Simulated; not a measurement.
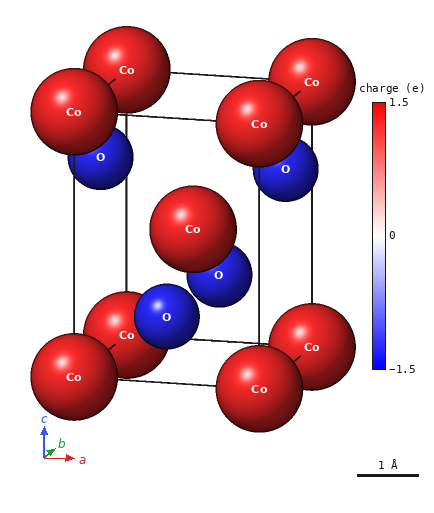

Spheres-only drawing of the structure, looking slightly off an axis. The simulation cell is outlined; an atom on or near a face, edge or corner is repeated at each equivalent position. The atoms of this CoO cell are coloured by their Bader charge.

Run with an electronic-structure code, DFT, PAW plane waves, r2SCAN and these settings: E_cut = 500 eV, Brillouin-zone sampling on a 7×7×5 mesh, Fermi-Dirac smearing of 0.1 eV, collinear spins. The state is antiferromagnetic.

What do the colours say about charge transfer?

Most positive: Co; most negative: O. Charges: about Co +1.2 e; O -1.2 e.

Note that this is a generated cell, made by putting these elements into a known structure type (the compound may or may not exist in this form), and that it hasn't been relaxed. A calculation with the program used it as input.

Run time: the run behind this (4 atoms in its input) took 3.8 min (wall time) on one thread (processor not recorded). The program was a development build.
